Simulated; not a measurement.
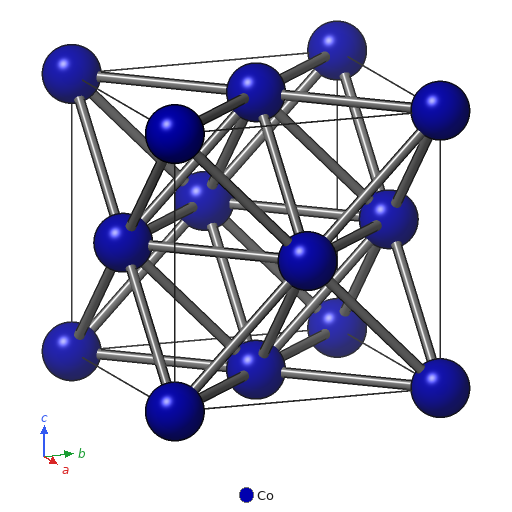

System: Co, space group Fm-3m (No. 225). The picture shows the conventional cell.

Structure:
```
CELL_PARAMETERS angstrom
0.00000 1.71414 1.71414
1.71414 0.00000 1.71414
1.71414 1.71414 0.00000
ATOMIC_POSITIONS crystal
Co 0.00000 0.00000 0.00000
```

Input of one of the runs behind the figure:
```
crystal:
  lattice:
    - [0.0, 1.6909732456, 1.6909732456]
    - [1.6909732456, 0.0, 1.6909732456]
    - [1.6909732456, 1.6909732456, 0.0]
  atoms:
    - { symbol: Co, position: [0.0, 0.0, 0.0], spin: 1.593 }
hamiltonian:
  xc: lda
  pseudopotentials:
    kind: paw
    paw:
      Co: "pseudopotentials/Co.paw"
basis:
  ecutwfc: 420
  fft_grid_basis: typed
kpoints:
  mp_grid: { grid: [18, 18, 18], shift: [0, 0, 0] }
magnetization:
  spin_polarized: true
scf:
  occupations: { method: fermi_dirac, width: 0.05 }
  lower_state_search: "off"
output:
  stress: true
```

Method: plane-wave DFT, scalar-relativistic PAW made under PBE with cores redone for the functional, no dispersion; the given relaxed cell is scaled uniformly, energy at zero smearing counts from the unscaled cell, pressure at the given Fermi-Dirac smearing is positive in compression. Level: LDA, spin-polarised.

- wave cutoff: 420 eV
- smearing width: 0.05 eV
- k mesh: 18×18×18

V(given) is 10.07 Å³/atom.

Describe the result: the energy change per atom, pressure and largest site moment against V/V(given). The V/V(given) takes the values 0.88, 0.92, 0.96, 1.00, 1.04, 1.08, 1.12.

The energy change per atom is 125 meV at V/V(given) 0.88 and 101 meV at 1.12; the lowest computed point is at V/V(given) 1.00 (0 meV). The pressure falls from 30.01 GPa at V/V(given) 0.88 to −23.88 GPa at 1.12, and changes sign near 1.00. The largest site moment rises from 0.00 μB at V/V(given) 0.88 to 1.67 μB at 1.12; the moment is lost at 0.88.

```tsv
V/V(given)	energy change per atom (meV)	pressure (GPa)	largest site moment (μB)
0.88	125	30.01	0.00
0.92	63	24.57	1.40
0.96	15	11.93	1.57
1.00	0	0.01	1.62
1.04	13	-9.82	1.64
1.08	48	-17.68	1.66
1.12	101	-23.88	1.67
```

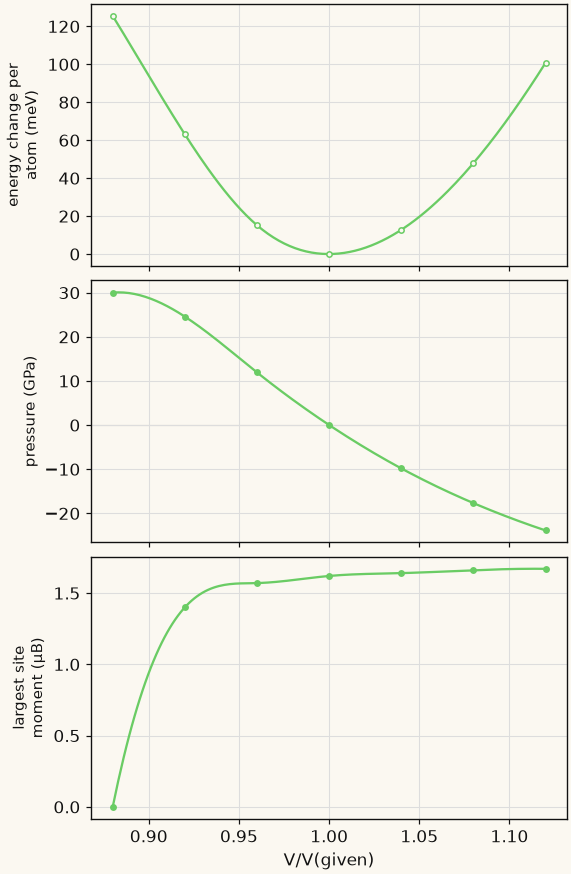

Keep in mind: search for a lower magnetic state is off.

Cost: 7 timed runs behind this took 3.5 to 20 s of wall time each (median 3.8 s), on 2 threads (processor not recorded). The program was a development build.
